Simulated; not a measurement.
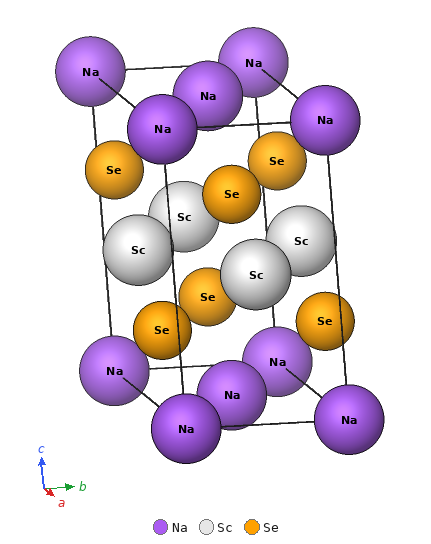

Drawn in the spheres-only manner and seen slightly off an axis. Lines trace the edges of the conventional unit cell.

NaScSe₂, space group C2/m (No. 12), a = 6.801 Å, b = 4.044 Å, c = 7.243 Å, α = 90.00°, β = 108.24°, γ = 90.00°. The structure comes from a structure type filled with these elements by a generator (whether the compound takes this form wasn't checked). The cell was then strained or its atoms displaced on purpose. A calculation with the program used it as input.

This one geometry was computed with an electronic-structure code (DFT, plane waves, PAW) at three levels of theory: r2SCAN, HSE06 and PBE. It was relaxed with r2SCAN and then strained.

### How does the band gap change with the level of theory?

PBE: a gap of 1.31 eV, indirect; r2SCAN: a gap of 1.68 eV, indirect; HSE06: a gap of 2.25 eV, indirect.

### Collect the results in a table.

| level | cutoff (eV) | k-mesh of the run's cell | gap (eV) | pressure (GPa) |
| --- | --- | --- | --- | --- |
| r2SCAN | 500 | 8×8×8 | 1.68 | -1.4 |
| HSE06 | 420 | 6×6×6 | 2.25 | -1.4 |
| PBE | 420 | 8×8×8 | 1.31 | -0.5 |

Gaps are taken on the k-mesh, the band path or extra points of each run.

Wall time of the runs with 4 atoms in the input: PBE single point, 7.5 s; r2SCAN single point, 15 s; HSE06 single point, 4.6 min. They ran on 4 threads of Intel Xeon Platinum 8259CL (Skylake/Cascade Lake). This isn't a like-for-like benchmark. The hosts were shared with other jobs. The program was a development build.
